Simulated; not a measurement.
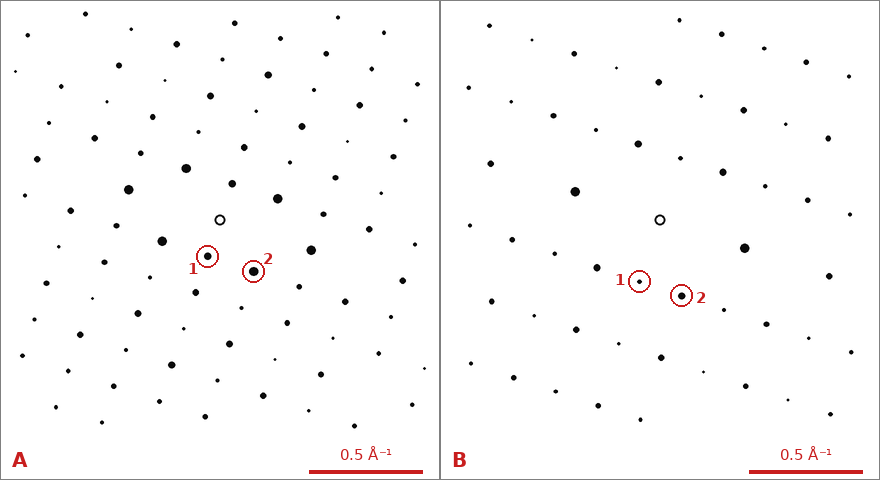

Kinematic electron diffraction patterns (120 kV, B = 0.5 Å², same scale) along [010] of the run's own cell, for the start and the end of one relaxation of GdP with the program, DFT PBE, scalar-relativistic, plane waves, PAW. k mesh 8×8×6. The start is a generated model structure, and the relaxation ends in the nearest stationary point of its symmetry, not necessarily the ground state. Spot 1 is 0 0 -1 and spot 2 is -1 0 -1 in both.

Start structure:

```
Gd P
1.0
     4.67847    0.00000    0.00000
     0.00000    4.67847    0.00000
     0.00000    0.00000    5.89526
Gd P
2 2
Cartesian
  2.3392 0.0000 1.3960
  0.0000 2.3392 4.4993
  0.0000 0.0000 0.0000
  2.3392 2.3392 0.0000
```

> Which pattern belongs to the start structure, and which to the relaxed one?

A is the start: its cell gives d(1) = 5.895 Å, d(2) = 3.665 Å and an angle of 51.6°. B is the relaxed structure, with d(1) = 3.456 Å (-41.4 %), d(2) = 2.852 Å (-22.2 %) and 34.4°.

> Name reflections whose intensity changes strongly on relaxation.

0 0 2 goes from 23 to 1 % of the strongest spot; 1 0 -2 goes from 1.5 to 22 % of the strongest spot; 2 0 -2 goes from 12 to 0.48 % of the strongest spot.

> What did the relaxation do to the structure and the energy?

The volume changed by -31.7 % to 22.04 Å³ an atom; with the mean shift removed, the atoms moved by up to 0.43 Å relative to the cell; the space group stayed P4/nmm (No. 129); the free energy fell by 640 meV an atom. Relaxed cell: a = 5.051 Å, b = 5.051 Å, c = 3.456 Å, α = 90.00°, β = 90.00°, γ = 90.00°.

The PBE cell relaxation behind this (4 atoms in its input) took 6.8 min of wall time on 2 threads of Arm Neoverse V2, with a peak memory of 0.69 GiB. Command: `dft run input.yaml --threads 2 --pin off --max-ram 2662MiB --backend cpu --events-out ev --progress --plain --runs-dir out`. The host was shared, and the program was a development build.
